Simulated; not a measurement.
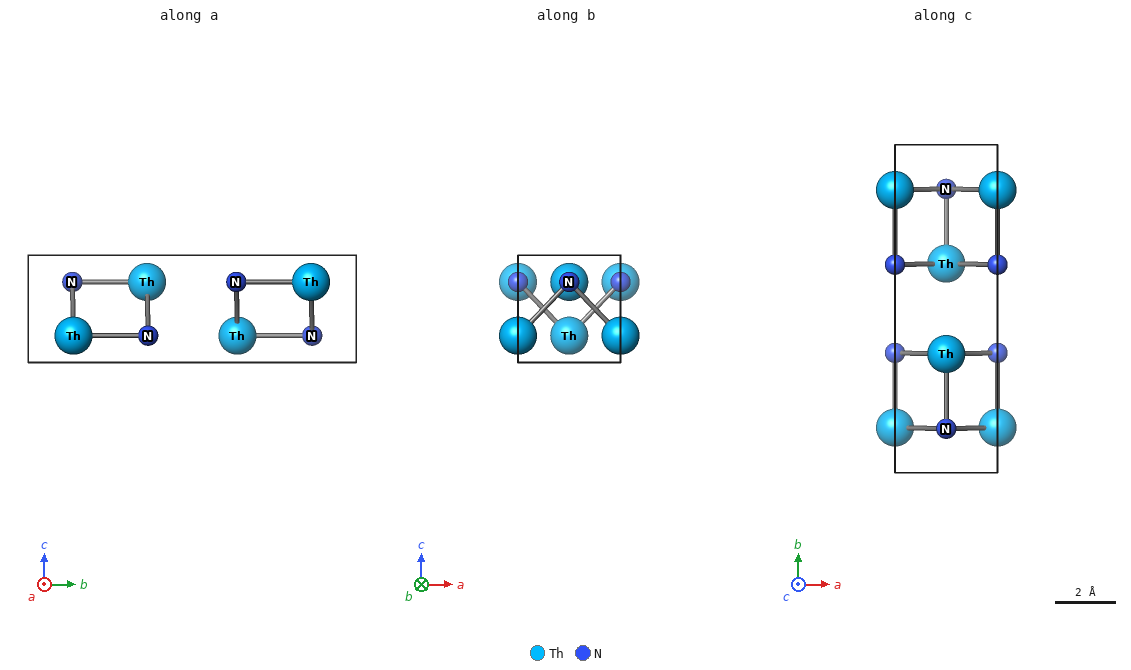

Crystal structure, ball-and-stick style, seen along the a axis, along the b axis and along the c axis. The frame is the conventional unit cell; atoms at its boundary are shown with their periodic copies.

Lattice parameters: a = 3.4616 Å, b = 11.0706 Å, c = 3.6253 Å, α = 90.000°, β = 90.000°, γ = 90.000°.

**Reconstruct the structure as a CIF in P1 with every atom of the cell, with free fractional coordinates to two decimals.**

```cif
data_structure
_symmetry_space_group_name_H-M 'P 1'
_symmetry_Int_Tables_number 1
_cell_length_a 3.4616
_cell_length_b 11.0706
_cell_length_c 3.6253
_cell_angle_alpha 90.000
_cell_angle_beta 90.000
_cell_angle_gamma 90.000
_cell_volume 138.93
loop_
_atom_site_label
_atom_site_type_symbol
_atom_site_fract_x
_atom_site_fract_y
_atom_site_fract_z
_atom_site_occupancy
Th1 Th 0.50 0.64 0.25 1
Th2 Th 0.00 0.86 0.75 1
N1 N 0.50 0.87 0.25 1
N2 N 0.00 0.63 0.75 1
Th3 Th 0.00 0.14 0.25 1
Th4 Th 0.50 0.36 0.75 1
N3 N 0.00 0.37 0.25 1
N4 N 0.50 0.13 0.75 1
```

The model was built from a structure type filled with these elements by a generator (whether the compound takes this form wasn't checked). Earlier steps of the study may have refined or changed the cell and positions. The program was used for an electronic-structure calculation on it.

Timing: the PBEsol single point behind this (4 atoms in its input) took 18 s of wall time on 4 threads of Arm Neoverse V2, with a peak memory of 0.82 GiB. Command: `dft run input.yaml --threads 4 --pin off --max-ram 4096MiB --backend cpu --events-out ev --progress --plain --runs-dir out`. The host was shared, so the time is rough. The program was a development build.
